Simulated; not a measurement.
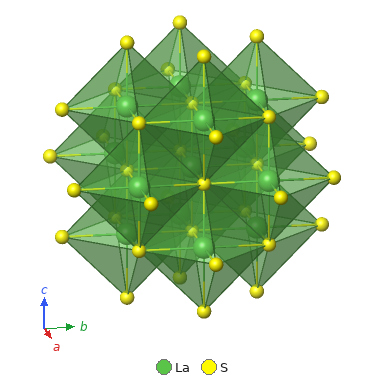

System: LaS, space group Fm-3m (No. 225) (cell built by us, not taken from a database). The picture shows the conventional cell.

Input of the run:
```
crystal:
  lattice:
    - [0.0, 2.9026613848, 2.9026613848]
    - [2.9026613848, 0.0, 2.9026613848]
    - [2.9026613848, 2.9026613848, 0.0]
  atoms:
    - { symbol: La, position: [0.5, 0.5, 0.5] }
    - { symbol: S, position: [0.0, 0.0, 0.0] }
basis:
  ecutwfc: 420
  ecutrho_ratio: 4
kpoints:
  mp_grid: { grid: [10, 10, 10] }
hamiltonian:
  xc: pbesol
scf:
  occupations: { method: methfessel_paxton, width: 0.2 }
output: {}
phonons:
  supercell: [2, 2, 2]
  qpath:
    path:
      - [[0.0, 0.0, 0.0], [0.5, 0.0, 0.5], [0.625, 0.25, 0.625]]
      - [[0.375, 0.375, 0.75], [0.0, 0.0, 0.0], [0.5, 0.5, 0.5], [0.5, 0.25, 0.75], [0.5, 0.0, 0.5]]
    npoints: 6
  electrical_resistivity: { mesh: [20, 20, 20], temperatures: [50, 100, 200, 300, 500] }
  superconductivity: { mesh: [20, 20, 20], eliashberg_equations: false }
```

Run as:
```bash
dft run input.yaml --threads 8 --pin off --max-ram 15360MiB --backend cpu --events-out ev --progress --plain --runs-dir out
```

Computed with an electronic-structure code: plane-wave density functional theory, PAW datasets, Methfessel-Paxton smearing 0.2 eV: resistivity and Hall coefficient from the Boltzmann equation with scattering by harmonic phonons alone, displaced supercell. Level: PBEsol, no spin polarisation.

- PAW set: soft_2
- wave cutoff: 420 eV
- k mesh: 10×10×10
- supercell: (2, 2, 2)
- fine mesh: 20×20×20

The resistivity zz equals the resistivity xx.

Predict the resistivity xx against temperature. The temperature takes the values 50, 100, 200, 300, 500 K.

The resistivity xx rises from 0.8 μΩ·cm at temperature 50 K to 24.0 μΩ·cm at 500 K. The transport lambda xx is 0.398. The transport lambda zz is 0.398. The plasma energy xx is 5.8 eV. The plasma energy zz is 5.8 eV.

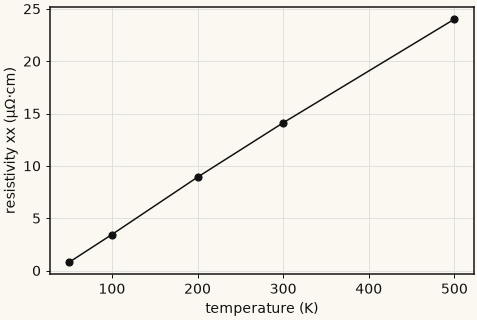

Note: no spin-orbit coupling, which matters for these elements; not converged in the fine mesh; small supercell, couplings not converged in it.

A run of the PBEsol phonon calculation behind this needed 50 s of wall time on 8 threads of Intel Xeon Platinum 8259CL (Skylake/Cascade Lake), with a peak memory of 2.2 GiB. The host was shared, so the time is rough. The program was a development build.
